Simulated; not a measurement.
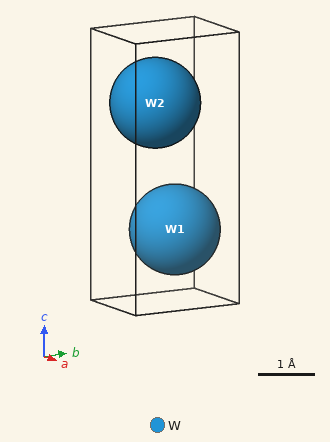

Figure 1. The structure (spheres-only view of the cell of the calculation, seen slightly off an axis; atoms are numbered from 1 in the order of the input).

Single-point calculation, with input and output: W

System: W (P6₃/mmc, 2 atoms in the cell).
Method: DFT, r2SCAN, plane waves (500 eV) with PAW, scalar-relativistic, no spin polarisation.

The geometry comes from this level: r2SCAN. It belongs to a series of runs on one base structure; here: coarser mesh. Figures and captions count atoms from 1; the log counts them from 0 in places.

Log
```
Engine: dft, aarch64-unknown-linux-gnu
Pseudopotentials: kind: paw
Pseudopotential: W, paw, valence charge 14, recommended cutoff 500 eV (meta_gga), [file]
Functional definition: r2SCAN
  parameter k0 = 0.174
  parameter k1 = 0.065
  parameter a1 = 4.9479
  exchange = r2scan_x(k0 = k0, k1 = k1, a1 = a1)
  correlation = r2scan_c
Crystal: 2 atoms, lattice volume = 32.611 Å³
Basis set: ecut = 500 eV, 823 PW (Γ), exchange–correlation on 96×96×160 points (64 copies of the dense FFT grid, shifted against one another)
Bands: 18, of which v1, the nominal top of the filled ones, is band 14 counted from 1 (13 counted from 0)
Symmetry: 24 space group operations
Space group: P63/mmc (ITA 194), of the structure as read, at distance tolerance 3.2e-5 Å
k-points: 24 of 196
Non-local potential: W, projectors of the file, l = 0: 3, l = 1: 2, l = 2: 2, l = 3: 1
PAW form: soft (Blöchl's): semilocal exchange-correlation on the pseudo side does not see the compensation charge
PAW frozen core: W, regenerated for the run's functional (the file was generated under x = pbe(κ = 0.804, μ = 0.2195149727645171), c = pbe(β = 0.06672455060314922))
PAW one-centre angular grid: W, 590 points (default); XC on 160 Gauss nodes
Initial density: superposition of atomic densities (neutral atoms: chi_scale 0, normalization atom), corrected by the library's trained network
Initial wavefunctions: pseudopotential atomic-orbital guess
Functional: x = r2scan, c = r2scan; τ floored in thin density (d = 2e-4 eV/Å³)
SCF iter   1: F=—  HF=-20793.464156 eV  |F-HF|=—  |Δ(HF+E_count)|=         —  Δρ=1.02e-2  dr2=2.10e-2  dr2_τ=9.11e-2  ethr=1.77e-3  ⟨swp⟩=5.3  Hψ=2021  notcnv=0
preconditioner: auto → Kerker (q_TF=auto, 2.660 Å⁻¹)  [metal: Δε(μ)=0.063 eV  Ē_g=5.599 eV  σ=0.100 eV  W_gap=0.16  n_scr=10 (ndim 8)  ℏωp=22.5 eV  f_vac=0.000  D(μ)=1.81/eV (n_scr^D=22)]
SCF iter   2: F=—  HF=-20793.493588 eV  |F-HF|=—  |Δ(HF+E_count)|=   2.94e-2  Δρ=6.70e-3  dr2=8.63e-3  dr2_τ=3.54e-4  ethr=7.49e-5  ⟨swp⟩=2.3  Hψ=739  notcnv=0
SCF iter   3: F=—  HF=-20793.494731 eV  |F-HF|=—  |Δ(HF+E_count)|=   1.14e-3  Δρ=8.88e-4  dr2=1.64e-4  dr2_τ=2.36e-5  ethr=3.08e-5  ⟨swp⟩=2.0  Hψ=592  notcnv=0
SCF iter   4: F=—  HF=-20793.494769 eV  |F-HF|=—  |Δ(HF+E_count)|=   3.80e-5  Δρ=2.83e-4  dr2=2.04e-5  dr2_τ=1.52e-6  ethr=5.87e-7  ⟨swp⟩=2.0  Hψ=607  notcnv=0
SCF iter   5: F=—  HF=-20793.494771 eV  |F-HF|=—  |Δ(HF+E_count)|=   1.94e-6  Δρ=5.89e-5  dr2=5.35e-7  dr2_τ=7.11e-8  ethr=7.29e-8  ⟨swp⟩=2.1  Hψ=560  notcnv=0
SCF iter   6: F=-20793.494772 eV  HF=-20793.494772 eV  |F-HF|=3.37e-8  |Δ(HF+E_count)|=   6.24e-7  Δρ=1.61e-5  dr2=3.63e-8  dr2_τ=3.86e-9  ethr=3.57e-10  ⟨swp⟩=4.0  Hψ=1362  notcnv=0
SCF 1 converged in 6 iterations: F = -20793.494772 eV  dr2 = 3.63e-8
  greatest PAW one-centre occupation: 0.999 electrons in one spin orbital (limit 2), on the W atom at site 1 (counted from 0), in its partial waves of l = 0
SCF converged after 6 iterations
Free energy (F): -20793.494772 eV
Harris-Foulkes:  -20793.494772 eV  (|F-HF|=3.37e-8)
Internal energy: -20793.435717 eV  (E = F + TS)
E sigma→0 (E₀):  -20793.465245 eV
Entropy (-TS):   -0.059055 eV (-29.527 meV/atom)
Fermi energy:    21.435908 eV
--- Per-component energies (eV) ---
  E_band       = -208.515182
  E_kinetic    = 900.649976
  E_local      = -1250.700477  (includes V_loc(G=0)·N_el)
  E_nonlocal   = 3.143709
  E_hartree    = 448.409950
  E_xc         = -497.340008
  E_vxc        = -518.931619  (∫ρ·V_xc dr)
  E_paw        = -17186.385044  (= ΣΔE_a)
  E_vpaw       = -266.401871  (= ΣTr[D̂ρ^β])
  E_aug_tail   = -0.000104  (compensation charges beyond the density's cutoff)
  E_vtau       = 26.907614  (kinetic-family band-sum trace: ∫τ·v_τ [+ j·A + Jᵃ·Aᵃ] dr)
  E_ewald      = -3210.037821
  E_core_change = -1.175898  (= ΣΔE_core)
  E_smearing   = -0.059055  (= −TS)
  E_closure    = 0.000000  (closes the sum)
  Σ components = -20793.494772   (vs F -20793.494772, Δ=0.00e0)
--- Band table (eV; the first three rows and the last of 24) ---
  k-point 0: bands = ["-54.2043", "-54.1257", "-18.3454", "-17.3704", "-17.1512", "-17.1512", "-17.0572", "-17.0572", "11.8153", "15.1163", "19.4601", "20.8289", "20.9701", "20.9701", "21.5478", "21.5478", "23.7292", "23.7292"]
  k-point 1: bands = ["-54.1928", "-54.1373", "-18.2095", "-17.5207", "-17.1375", "-17.1375", "-17.0710", "-17.0710", "12.4125", "14.8961", "19.2279", "19.8270", "20.9293", "20.9293", "21.3502", "21.3502", "24.2330", "24.2330"]
  k-point 2: bands = ["-54.1651", "-54.1651", "-17.8724", "-17.8724", "-17.1043", "-17.1043", "-17.1043", "-17.1043", "13.8291", "13.8291", "19.0031", "19.0031", "21.0326", "21.0326", "21.0326", "21.0326", "25.2278", "25.2278"]
  k-point 23: bands = ["-54.0333", "-54.0333", "-18.2117", "-18.2117", "-17.8637", "-17.8637", "-17.5161", "-17.5161", "17.3132", "17.3132", "18.7844", "18.7844", "19.8382", "19.8382", "22.0583", "22.0583", "26.0591", "26.0591"]
```

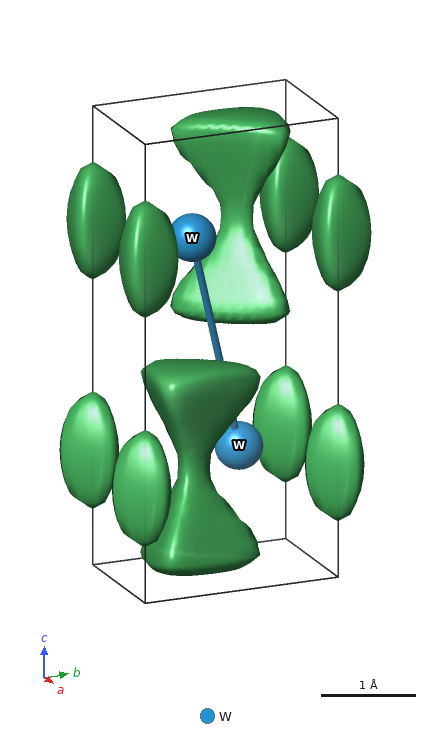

Figure 2. Isosurface of the ELF at 0.45 (green), seen slightly off an axis. Core shells and regions of very low density are left out. Sticks mark near contacts. The outline is the cell set on symmetry axes. Along the contacts the grid gives the following. W–W (2.76 Å): the ELF is about 0.35 at the midpoint, as expected for nearly free electrons, as in a simple metal. The fields are those of the smooth PAW valence density.

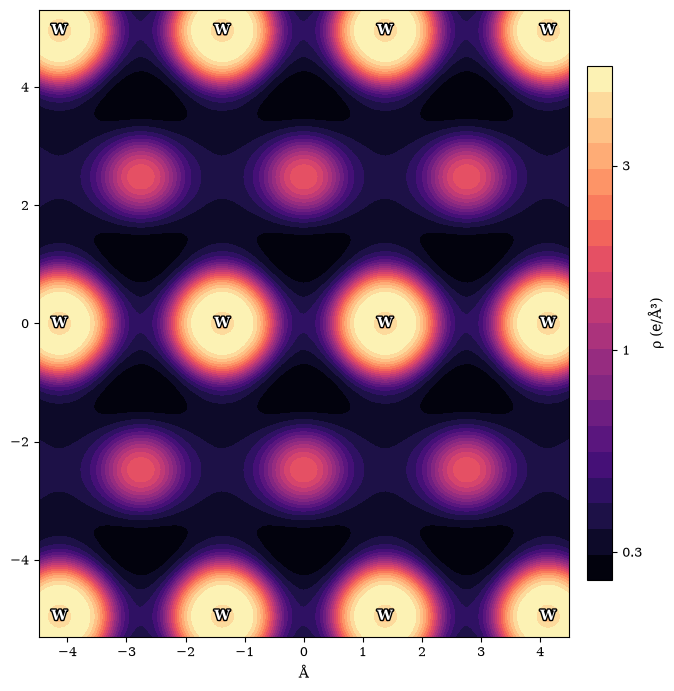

Figure 3. Valence pseudo-density on the (100) plane of the conventional cell. The plane passes through W nuclei. W–W (2.76 Å): ρ is about 0.41 e/Å³ halfway. Away from the nuclei the density in this plane falls to 0.25 e/Å³ at its lowest.

The run was set up as follows.

Input file
```yaml
crystal:
  lattice:
    - [2.7565853102, 0.0, 0.0]
    - [-1.3782926551, 2.3872729063, 0.0]
    - [0.0, 0.0, 4.9555014514]
  atoms:
    - { symbol: W, position: [0.3333333333, 0.6666666667, 0.25] }
    - { symbol: W, position: [0.6666666667, 0.3333333333, 0.75] }
hamiltonian:
  xc: r2scan
  pseudopotentials:
    kind: paw
    paw:
      W: "pseudopotentials/W.paw"
basis:
  ecutwfc: 500
  fft_grid_basis: typed
kpoints:
  mp_grid: { grid: [7, 7, 4], shift: [0, 0, 0] }
magnetization:
  spin_polarized: false
scf:
  occupations: { method: fermi_dirac, width: 0.1 }
output:
  write_density: true
  write_potential: true
  elf: true
  volumetric_format: npy
```

Command:
```bash
dft run input.yaml --threads 4 --pin off --max-ram 8192MiB --backend cpu --events-out ev --progress --plain --runs-dir out
```

Summary

| quantity | value |
| --- | --- |
| outcome | converged |
| space group (tolerance 0.01 Å) | P6₃/mmc (194) |
| electrons treated | 28 |
| free energy | −20793.4948 eV |
| Fermi energy | 21.436 eV |
| hardware | 4 threads of Arm Neoverse V2, 24 GiB of memory available, shared host |
| wall time | 0.74 s (CPU time 2.1 s) |
| peak memory | 0.34 GiB |

Spin–orbit coupling is left out, which matters for W.
